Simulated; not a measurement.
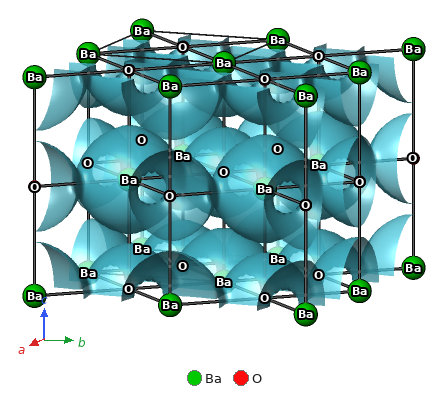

BaO. Isosurface of the valence pseudo-density at 0.2 e/Å³ (cyan), seen slightly off an axis. Sticks mark near contacts.

Space group I4/mmm; started from the rocksalt prototype, which need not be the ambient phase; changed on purpose from its base cell (epitaxial xy strain -4.0%); computed pressure about 5 GPa in this cell.

The calculation used DFT, r2SCAN with spin-orbit coupling, plane waves, PAW.

```xyz
4
Lattice="2.6611 -2.6611 0.0000 2.6611 2.6611 0.0000 0.0000 0.0000 5.7231" Properties=species:S:1:pos:R:3 pbc="T T T"
Ba    0.0000    0.0000    0.0000
Ba    2.6611    0.0000    2.8615
O     2.6611    0.0000    0.0000
O     0.0000    0.0000    2.8615
```

How is the density connected at this value?

At this value the density is joined into sheets; it holds about 85 % of the electrons treated as valence (semicore included). It bridges the sampled Ba–O (2.66 Å) contacts, where the density stays above the isovalue. It is pinched off along the sampled Ba–O (2.86 Å) contacts. On the grid the lowest density along these lines, outside the cores, is 0.25 e/Å³ (Ba–O, 2.66 Å) and 0.17 e/Å³ (Ba–O, 2.86 Å).

Run time: the run behind this (2 atoms in its input) needed 22 s of wall time on one NVIDIA H100 GPU, with 2 threads of AMD EPYC 7R13 (Zen 3). The host was shared with other jobs. The program was a development build.
